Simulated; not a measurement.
# Single-point calculation, with input and output: NbN (part 2 of 2)

The same run, continued: NbN (slab, 6 atoms in the cell); DFT, PBE, all-electron LAPW, scalar-relativistic, no spin polarisation; 13×13×1 k-mesh, Fermi–Dirac smearing of 0.1 eV.

Geometry of the input (Å; fractional positions):
```
3.1268  0.0000  0.0000
0.0000  3.1268  0.0000
0.0000  0.0000  20.4219
Nb 0.2500  0.2500  0.3917
N  0.7500  0.7500  0.3917
Nb 0.7500  0.7500  0.5000
N  0.2500  0.2500  0.5000
Nb 0.2500  0.2500  0.6083
N  0.7500  0.7500  0.6083
```

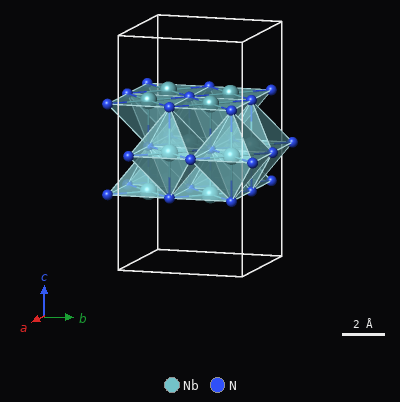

**Figure 1.** The structure as given in the input (polyhedral view of the 2 × 2 repeat of the cell, with the vacuum cut short, seen slightly off an axis; polyhedra are completed across the faces of the cell).

Output, continued
```
  k-point 2: bands = ["-431.8509", "-431.8509", "-431.6606", "-373.5506", "-372.7775", "-372.7775", "-339.7388", "-339.7388", "-339.7300", "-339.7300", "-339.7300", "-339.7300", "-339.5511", "-339.5511", "-339.5264", "-189.3303", "-189.3303", "-189.3204", "-189.3204", "-189.3130", "-189.3130", "-189.3130", "-189.3130", "-189.3081", "-189.3081", "-189.1514", "-189.1305", "-189.1241", "-189.1160", "-189.1160", "-51.3667", "-51.3433", "-51.2303", "-27.7294", "-27.6086", "-27.3812", "-27.3653", "-27.3008", "-27.1993", "-27.1962", "-27.1198", "-27.1023", "-11.8343", "-10.9498", "-10.6486", "-1.6559", "-1.0544", "-0.3742", "-0.0808", "0.0235", "0.4004", "0.6123", "0.7026", "0.9644", "2.2716", "3.0058", "3.6900", "4.2665", "4.2950", "4.3984", "5.8514", "6.0244", "6.0492", "6.9053", "7.0178", "7.3245", "7.6227", "7.7727", "7.8047"]
  k-point 27: bands = ["-431.8509", "-431.8509", "-431.6606", "-373.5506", "-372.7775", "-372.7775", "-339.7388", "-339.7388", "-339.7300", "-339.7300", "-339.7300", "-339.7300", "-339.5511", "-339.5511", "-339.5264", "-189.3303", "-189.3303", "-189.3204", "-189.3204", "-189.3130", "-189.3130", "-189.3130", "-189.3130", "-189.3081", "-189.3081", "-189.1514", "-189.1305", "-189.1241", "-189.1160", "-189.1160", "-51.2734", "-51.2732", "-51.1803", "-27.7923", "-27.7892", "-27.6104", "-27.6002", "-27.4747", "-27.4384", "-27.4216", "-27.4054", "-27.3003", "-11.6813", "-10.9077", "-10.5445", "-0.9884", "-0.9277", "-0.8726", "-0.4126", "-0.3365", "0.2750", "0.8401", "0.9897", "1.6006", "2.1007", "2.3448", "4.2364", "4.2830", "5.9156", "6.6569", "6.6720", "7.5534", "7.6553", "7.7995", "7.8010", "8.0711", "8.4487", "8.6557", "9.2996"]
--- Löwdin populations: 6 sites ---
  site symbol       q [e]
     0     Nb     40.2325
     1      N      7.7078
     2     Nb     40.2957
     3      N      7.6189
     4     Nb     40.2325
     5      N      7.7078
  spilling = 0.001422 (of n_electrons = 144.000000)
```

File dos.tsv
```
# E-E_F[eV]	g_bin_mean(E)[states/eV]	N(E)
# format = dft-dos/2
# fermi_ev = 4.858984
# fermi_mp_grid = 13 13 1
# fermi_mp_shift = 0 0 0
# tetrahedron_fermi_ev = 4.855937
# g_bin_mean(E): the states in a bin one row spacing wide, centred on E, divided by that spacing. States that the method places at a single energy (under output.dos.method: tetrahedron, those of a tetrahedron whose four corners have one energy) are counted whole in the row whose bin holds that energy (on the edge of two bins, in the lower row). The sum of g_bin_mean over a run of rows, times the row spacing, is the number of states from half a spacing under the first of them to half a spacing over the last (a plain sum, not the trapezoid rule).
-14.000000	0.000000e0	9.000000e1
-13.800000	0.000000e0	9.000000e1
-13.600000	0.000000e0	9.000000e1
-13.400000	0.000000e0	9.000000e1
-13.200000	0.000000e0	9.000000e1
-13.000000	0.000000e0	9.000000e1
-12.800000	0.000000e0	9.000000e1
-12.600000	0.000000e0	9.000000e1
-12.400000	0.000000e0	9.000000e1
-12.200000	0.000000e0	9.000000e1
-12.000000	0.000000e0	9.000000e1
-11.800000	0.000000e0	9.000000e1
-11.600000	0.000000e0	9.000000e1
-11.400000	0.000000e0	9.000000e1
-11.200000	0.000000e0	9.000000e1
-11.000000	0.000000e0	9.000000e1
-10.800000	0.000000e0	9.000000e1
-10.600000	0.000000e0	9.000000e1
-10.400000	0.000000e0	9.000000e1
-10.200000	0.000000e0	9.000000e1
-10.000000	0.000000e0	9.000000e1
-9.800000	0.000000e0	9.000000e1
-9.600000	0.000000e0	9.000000e1
-9.400000	0.000000e0	9.000000e1
-9.200000	0.000000e0	9.000000e1
-9.000000	0.000000e0	9.000000e1
-8.800000	0.000000e0	9.000000e1
-8.600000	0.000000e0	9.000000e1
-8.400000	0.000000e0	9.000000e1
-8.200000	5.131302e-1	9.004813e1
-8.000000	7.783223e-1	9.016309e1
-7.800000	1.360507e0	9.039268e1
-7.600000	1.654883e0	9.068492e1
-7.400000	2.288205e0	9.105567e1
-7.200000	2.977737e0	9.159768e1
-7.000000	3.473451e0	9.226608e1
-6.800000	3.113721e0	9.291086e1
-6.600000	3.453694e0	9.357170e1
-6.400000	3.396775e0	9.427690e1
-6.200000	4.515075e0	9.503551e1
-6.000000	6.175612e0	9.609173e1
-5.800000	7.846598e0	9.760479e1
-5.600000	6.842005e0	9.899911e1
-5.400000	8.310785e0	1.004814e2
-5.200000	6.469764e0	1.020123e2
-5.000000	4.907724e0	1.031499e2
-4.800000	4.036289e0	1.040294e2
-4.600000	4.171711e0	1.048453e2
-4.400000	4.670473e0	1.056750e2
-4.200000	4.111579e0	1.066366e2
-4.000000	2.541905e0	1.072972e2
-3.800000	1.154526e0	1.076598e2
-3.600000	6.399653e-1	1.078263e2
-3.400000	3.497336e-1	1.079209e2
-3.200000	2.458296e-1	1.079832e2
-3.000000	1.899002e-1	1.080138e2
-2.800000	6.390350e-1	1.080686e2
-2.600000	1.185028e0	1.082815e2
-2.400000	1.187124e0	1.085325e2
-2.200000	1.199100e0	1.087535e2
-2.000000	1.354085e0	1.090143e2
-1.800000	1.536432e0	1.092993e2
-1.600000	1.832741e0	1.096452e2
-1.400000	1.383503e0	1.099653e2
-1.200000	1.362550e0	1.102375e2
-1.000000	1.360793e0	1.105099e2
-0.800000	2.266670e0	1.108131e2
-0.600000	3.975689e0	1.114428e2
-0.400000	4.192053e0	1.123223e2
-0.200000	4.202211e0	1.131434e2
0.000000	4.385487e0	1.140129e2
0.200000	4.303204e0	1.149072e2
0.400000	4.646217e0	1.158190e2
0.600000	4.459989e0	1.167425e2
0.800000	4.166523e0	1.175287e2
1.000000	5.132645e0	1.184076e2
1.200000	7.294141e0	1.199325e2
1.400000	5.855734e0	1.210363e2
1.600000	5.873033e0	1.221023e2
1.800000	7.744687e0	1.234055e2
2.000000	9.214832e0	1.253963e2
2.200000	7.899849e0	1.270149e2
2.400000	6.788699e0	1.286209e2
2.600000	6.007063e0	1.298167e2
2.800000	3.748809e0	1.307043e2
3.000000	1.984386e0	1.313091e2
3.200000	2.017149e0	1.316362e2
3.400000	2.210529e0	1.321055e2
3.600000	2.232425e0	1.325420e2
3.800000	2.644218e0	1.330160e2
4.000000	3.220438e0	1.336107e2
4.200000	3.239649e0	1.342581e2
4.400000	4.026502e0	1.349424e2
4.600000	3.350761e0	1.358007e2
4.800000	3.392658e0	1.363119e2
5.000000	3.157586e0	1.371105e2
5.200000	1.390860e0	1.375455e2
5.400000	7.828552e-1	1.377469e2
5.600000	4.896586e-1	1.378600e2
5.800000	4.204051e-1	1.379476e2
6.000000	5.209682e-2	1.380000e2
6.200000	0.000000e0	1.380000e2
6.400000	0.000000e0	1.380000e2
6.600000	0.000000e0	1.380000e2
6.800000	0.000000e0	1.380000e2
7.000000	0.000000e0	1.380000e2
7.200000	0.000000e0	1.380000e2
7.400000	0.000000e0	1.380000e2
7.600000	0.000000e0	1.380000e2
7.800000	0.000000e0	1.380000e2
8.000000	0.000000e0	1.380000e2
```

File populations.tsv
```
# site	symbol	l	j	q
# orbitals = lowdin
# n_electrons = 144.000000
# spilling = 0.001422
# projection_atom_Nb: 1s2 2s2 2p6 3s2 3p6 3d10 4s2 4p6 4d4 5s1
# projection_atom_N: 1s2 2s2 2p3
0	Nb	0_1S	-	1.999997
0	Nb	0_2S	-	1.999861
0	Nb	0_3S	-	1.997543
0	Nb	0_4S	-	1.953228
0	Nb	0_5S	-	0.455601
0	Nb	1_2P	-	5.999999
0	Nb	1_3P	-	5.999898
0	Nb	1_4P	-	5.984158
0	Nb	2_3D	-	9.999966
0	Nb	2_4D	-	3.842281
1	N	0_1S	-	1.996505
1	N	0_2S	-	1.545248
1	N	1_2P	-	4.166062
2	Nb	0_1S	-	1.999996
2	Nb	0_2S	-	1.999822
2	Nb	0_3S	-	1.996846
2	Nb	0_4S	-	1.940458
2	Nb	0_5S	-	0.410944
2	Nb	1_2P	-	5.999999
2	Nb	1_3P	-	5.999890
2	Nb	1_4P	-	5.985172
2	Nb	2_3D	-	9.999958
2	Nb	2_4D	-	3.962564
3	N	0_1S	-	1.996039
3	N	0_2S	-	1.497413
3	N	1_2P	-	4.125481
4	Nb	0_1S	-	1.999997
4	Nb	0_2S	-	1.999861
4	Nb	0_3S	-	1.997543
4	Nb	0_4S	-	1.953228
4	Nb	0_5S	-	0.455601
4	Nb	1_2P	-	5.999999
4	Nb	1_3P	-	5.999898
4	Nb	1_4P	-	5.984158
4	Nb	2_3D	-	9.999966
4	Nb	2_4D	-	3.842281
5	N	0_1S	-	1.996505
5	N	0_2S	-	1.545248
5	N	1_2P	-	4.166062
```

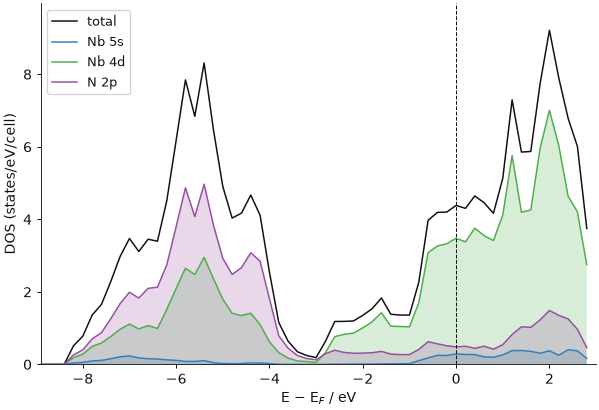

**Figure 2.** Density of states (projected on atomic shells), with energies from the Fermi level. There are states at the Fermi level: a metal at this level of theory.

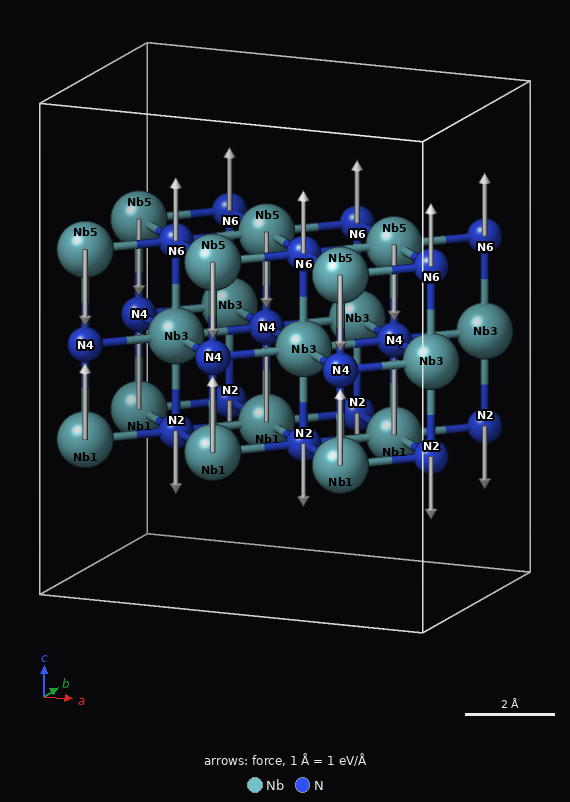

**Figure 3.** Forces on the atoms as white arrows (ball-and-stick view of the 3 × 2 repeat of the cell, with the vacuum cut short, seen slightly off an axis; atoms are numbered from 1 in the order of the input). The largest act on Nb1, Nb5 (1.80 eV/Å); N2, N6 (1.48 eV/Å). The geometry is not a stationary point of this energy.

Key numbers

| quantity | value |
| --- | --- |
| outcome | converged |
| electrons in bands (core shells apart) | 114 |
| free energy | −316311.4332 eV |
| Fermi energy | 4.859 eV |
| electronic character | metal |
| largest force (length of the vector) | 1.800 eV/Å |
| wall time | 62 s (CPU time 2 min) |
| peak memory | 0.94 GiB |

Hardware used: 2 threads of Intel Xeon 6975P-C (Granite Rapids). The host was shared, and the program was a development build.
